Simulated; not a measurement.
System: PbSe, space group R-3m, 2 atoms in the cell, rocksalt type, shear (111) strain −1.4%.

```yaml
crystal:
  lattice:
    - [-0.02862, 3.06008, 3.06008]
    - [3.06008, -0.02862, 3.06008]
    - [3.06008, 3.06008, -0.02862]
  atoms:
    - { symbol: Pb, position: [0.00000, 0.00000, 0.00000] }
    - { symbol: Se, position: [0.50000, 0.50000, 0.50000] }
```

Method: DFT, HSE06, plane waves, PAW, no spin polarisation, 6×6×6 k mesh, 420 eV cutoff.

Predict the main features of the density of states.

There is a gap; over the k points computed it is 0.65 eV (indirect; the smallest direct gap is 0.74 eV). The upper group of valence states starts about 5.5 eV under the valence-band top, with a gap beneath it; it holds about 6 electrons a cell.

Spin-orbit coupling is left out, which matters for Pb.

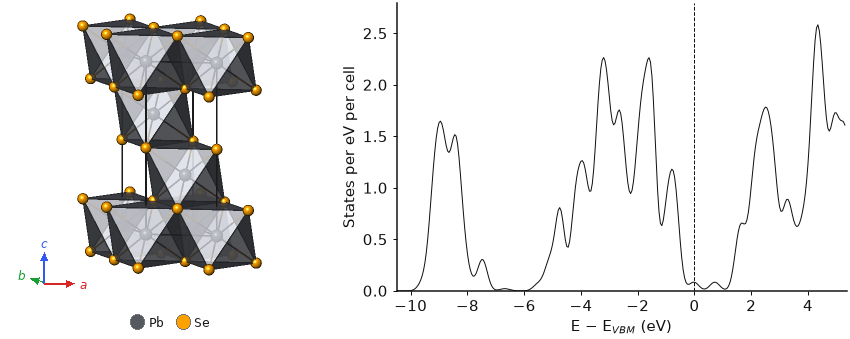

Density of states, beside the structure. Energies are counted from the top of the valence band. The curve is built from the levels of the k mesh with Gaussians 0.4 eV wide, which also blur the band edges.

The HSE06 single point behind this (2 atoms in its input) took 56 s of wall time on 4 threads (processor not recorded). The program was a development build.
